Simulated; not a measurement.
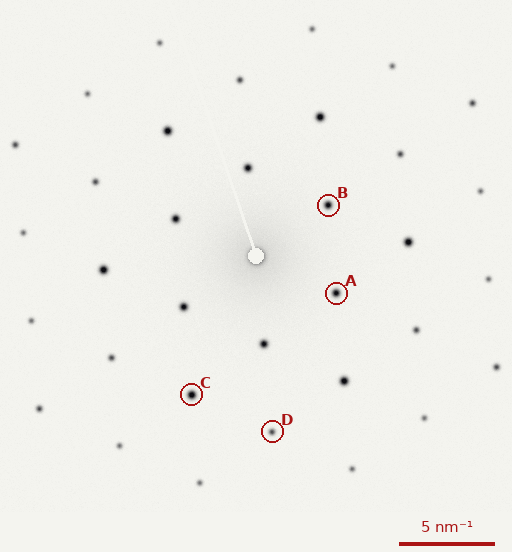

The pattern is a kinematic simulation for 200 kV electrons (no multiple scattering; isotropic B = 0.5 Å²). The zone axis points towards the electron source and the pattern is seen from the source side.

Crystal: Cu, space group P6_3/mmc (No. 194), a = 2.48 Å, c = 4.10 Å (hexagonal axes). Structure: coordinates from a relaxation with DFT, PAW plane waves, lda, spin-orbit; the starting structure was generated, so it need not be a known form of this composition.

Spot A is indexed -1 0 0 and spot B 0 -1 0.

**What are the indices of the remaining marked spots?**

C = A − 2B = -1 2 0 (d = 1.239 Å). D = 2A − 2B = -2 2 0 (d = 1.073 Å).

**Give [uvw].**

The cross product of A and B is parallel to [001]; every spot obeys hu + kv + lw = 0.

**What are the spacings of A and B and the angle between them?**

d(A) = 2.146 Å, d(B) = 2.146 Å, and the angle is 60.0°.

Time and hardware: the run behind this (2 atoms in its input) took 40 s of wall time on 2 threads of Intel Xeon 6975P-C (Granite Rapids), with a peak memory of 0.53 GiB. The host was shared, and the program was a development build.
